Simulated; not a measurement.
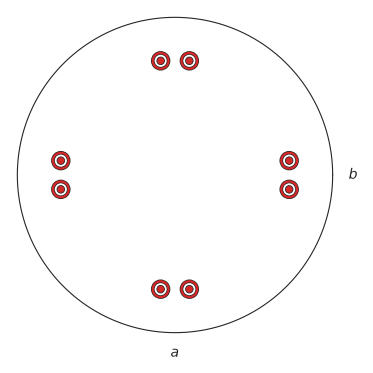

Stereographic projection: filled dots lie in the upper hemisphere, open rings in the lower. The c axis points at the viewer. The poles are all faces of one general form. Computed from the symmetry operations of a computed or model structure of composition PrIO, which need not be its known form.

**Identify the point group and its elements.**

4/mmm (D4h), order 16, tetragonal system: one fourfold axis, four twofold axes, five mirror planes, an inversion centre.

**Which physical properties does it allow?**

It is centrosymmetric, so neither piezoelectric nor pyroelectric; it is not chiral.

Timing: the calculation behind this (6 atoms in its input) needed 7.3 min on 2 threads (processor not recorded). The program was a development build.
